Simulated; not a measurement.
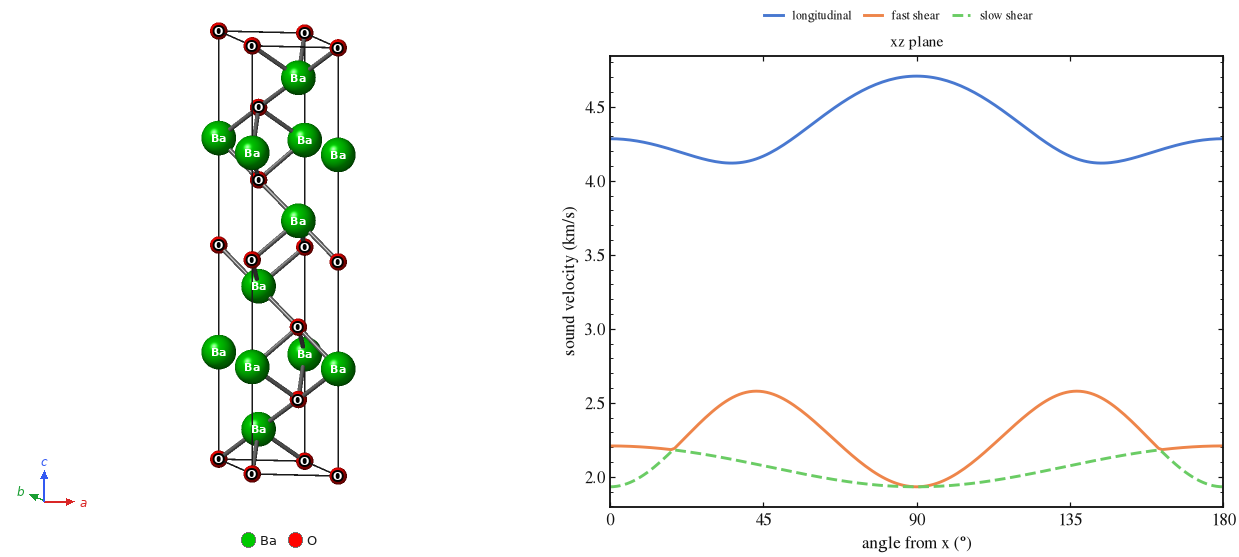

The picture above shows the sound velocities against the direction of travel in the xz plane, from the elastic constants and the density for BaO, space group P6_3/mmc (No. 194) (cell built by us, not taken from a database). The cell is drawn beside the plot.

The given structure:
```xyz
12
Lattice="3.8948 0.0000 0.0000 -1.9474 3.3730 0.0000 0.0000 0.0000 19.5686" Properties=species:S:1:pos:R:3 pbc="T T T"
Ba    1.9474    1.1243   17.9448
Ba    0.0000    2.2486    8.1605
Ba    0.0000    2.2486    1.6238
Ba    1.9474    1.1243   11.4080
Ba    0.0000    0.0000    4.8921
Ba    0.0000    0.0000   14.6764
O     1.9474    1.1243    6.5465
O     0.0000    2.2486   16.3308
O     0.0000    2.2486   13.0221
O     1.9474    1.1243    3.2378
O     0.0000    0.0000    0.0000
O     0.0000    0.0000    9.7843
```

Calculation: elastic stress-strain coefficients at zero temperature from small strains of the given cell, Voigt order xx yy zz yz xz xy, Cartesian axes of the cell vectors; plane waves with PAW datasets, Γ-centred k mesh. Level: PBE, no spin polarisation.

wave cutoff 420 eV; k mesh 12×12×2; occupations fixed; ions relaxed; strain amplitude 0.002.

> How fast does sound travel along the Cartesian axes?

Along x the longitudinal wave runs at 4.28 km/s and the transverse ones at 2.21 and 1.93 km/s; along y the longitudinal wave runs at 4.28 km/s and the transverse ones at 2.21 and 1.93 km/s; along z the longitudinal wave runs at 4.71 km/s and the transverse ones at 1.93 and 1.93 km/s; along x + y they run at 4.28, 2.21 and 1.93 km/s (density 5.94 g/cm³).

A run of the PBE elastic-constant calculation behind this (12 atoms in its input) took 14 min on 4 threads of Arm Neoverse V1, with a peak memory of 1.9 GiB. The command was `dft run input.yaml --threads 4 --pin off --max-ram 8192MiB --backend cpu --events-out ev --progress --plain --runs-dir out`. The host was shared with other jobs. The program was a development build.
